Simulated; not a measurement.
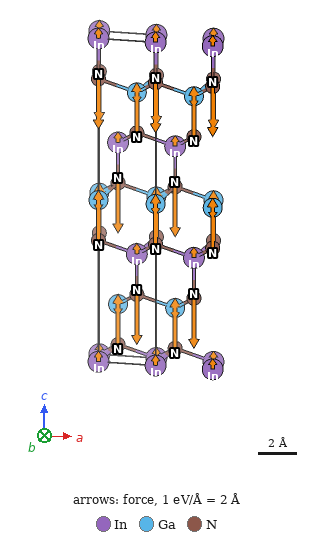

Starting geometry of crystalline InGaN₂ (a generated structure, set up in R3m) (coarse preliminary run) with the computed forces as orange arrows. Style: ball-and-stick. Shown: the conventional cell (3 times the calculation's cell), repeated 2 × 1 × 1 with one cell outlined, from a free direction. Lengths and directions refer to the drawn axes.

Level of theory: DFT PBE, scalar-relativistic, plane waves, PAW. Settings: plane-wave cutoff 420 eV; k-point mesh 6 × 6 × 6; occupations gaussian; smearing width 0.1 eV; no spin polarisation; cell and atoms relaxed; force threshold 0.04 eV/Å; at most 70 steps.

What follows when this structure is relaxed?

It isn't relaxed: the largest force vector, on N atoms, is 1.38 eV/Å. The atoms end up moving mostly along the starting forces (cosine between the two patterns 0.97). The atom that moves furthest relative to the cell is an N atom (0.13 Å along +c). Largest moves by element: N 0.13 Å, Ga 0.02 Å, In 0.01 Å. The volume changes by −14.1 %, with a = b 3.575 → 3.391 Å (−5.1 %), c 17.515 → 16.729 Å (−4.5 %). Near-neighbour distances that change, for instance: Ga–N 2.189 → 1.943 Å, Ga–N 2.189 → 2.050 Å, In–N 2.189 → 2.129 Å. Bond angles that change, for instance: N–In–N 109.5° → 105.6°, In–N–In 109.5° → 105.6°, In–N–Ga 109.5° → 113.1°. The space group stays R3m (No. 160). The energy falls by 0.655 eV per cell of the calculation in 5 accepted moves (7 points after the start). Largest force component: 1.4 eV/Å at the start, 0.016 eV/Å at the end. Pressure: −13.54 GPa at the start and 0.07 GPa at the end. At 2 points the geometry stayed and the basis and grid were re-selected for the new cell (energy shift of 11.8 meV per cell of the calculation at most each time). Cost: 41 s on 1 thread of Arm Neoverse V1, with other jobs on the host, peak memory 0.38 GiB.
